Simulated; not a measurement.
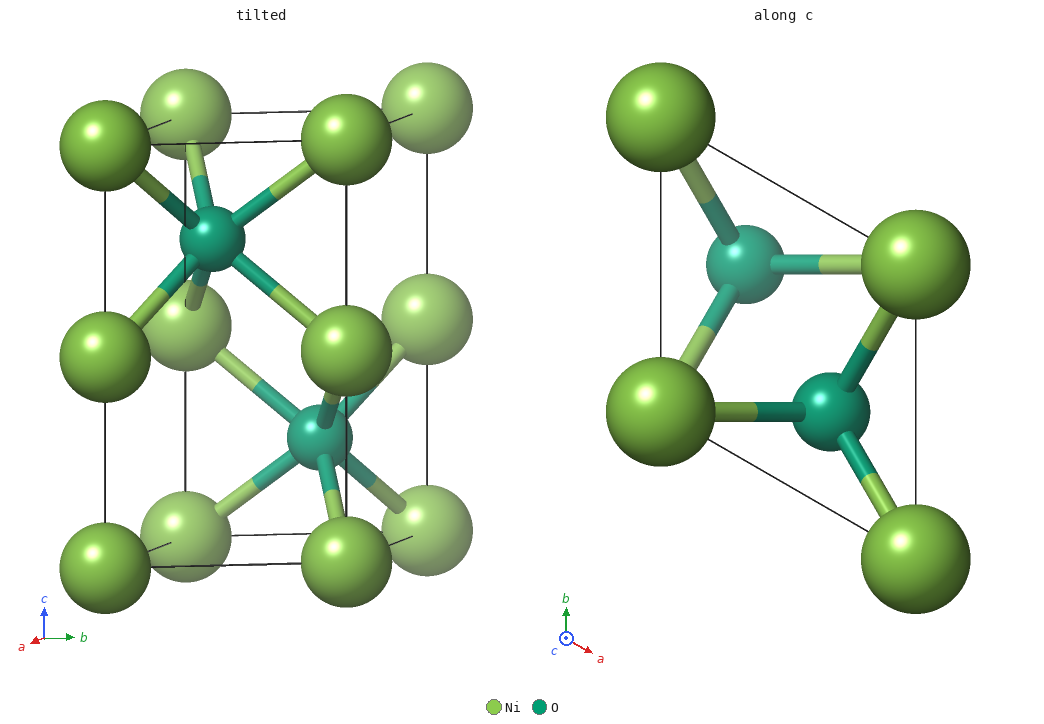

Structure drawing (ball-and-stick), viewed slightly off an axis and along the c axis. The parallelepiped is the conventional unit cell.

NiO, nickel arsenide (NiAs) type, space group P6_3/mmc (No. 194), a = 2.913 Å, b = 2.913 Å, c = 5.055 Å, α = 90.00°, β = 90.00°, γ = 120.00°. The structure comes from a structure type filled with these elements by a generator (whether the compound takes this form wasn't checked). Earlier steps of the study, as a rule a relaxation of our own, may have changed the cell and positions, so they can lie some per cent off the listed ones. It went into a calculation with the program.

This one geometry was computed with an electronic-structure code (DFT, plane waves, PAW) at five levels of theory: PBEsol, r2SCAN, LDA, HSE06 and PBE with spin-orbit coupling.

Which level gives the highest pressure at this volume, and what does that say about its equilibrium volume?

Highest: PBE with spin-orbit coupling (0.0 GPa), which points to the largest equilibrium volume. Lowest, with the smallest volume: LDA (-19.3 GPa). Levels within 0.5 GPa of each other can't be told apart.

How does the band gap change with the level of theory?

LDA: a gap of 0.23 eV on the k-mesh; PBEsol: a gap of 0.52 eV on the k-mesh; PBE with spin-orbit coupling: a gap of 0.76 eV on the k-mesh; r2SCAN: a gap of 2.22 eV on the k-mesh; HSE06: a gap of 4.29 eV on the k-mesh.

Collect the results in a table.

| level | cutoff (eV) | k-mesh of the run's cell | gap (eV) | pressure (GPa) | absolute moment (μB/atom) |
| --- | --- | --- | --- | --- | --- |
| PBEsol | 420 | 12×12×8 | 0.52 | -10.4 | 0.70 |
| r2SCAN | 500 | 12×12×8 | 2.22 | -4.3 | 0.85 |
| LDA | 420 | 12×12×8 | 0.23 | -19.3 | 0.63 |
| HSE06 | 420 | 6×6×4 | 4.29 | -2.4 | 0.91 |
| PBE with spin-orbit coupling | 420 | 12×12×8 | 0.76 | 0.0 | 0.73 |

Gaps are taken on the k-mesh, the band path or extra points of each run.

Wall-clock times with 4 atoms in the input: LDA single point, 13 s; PBEsol single point, 13 s; r2SCAN single point, 46 s; PBE single point with spin-orbit coupling, 74 s; HSE06 single point, 78 s. They ran on 2 threads of Arm Neoverse V1. Launch command: `dft run input.yaml --threads 2 --pin off --max-ram 2662MiB --backend cpu --events-out ev --progress --plain --runs-dir out`. Each time covers all that its run computed. The hosts were shared, and the program was a development build.
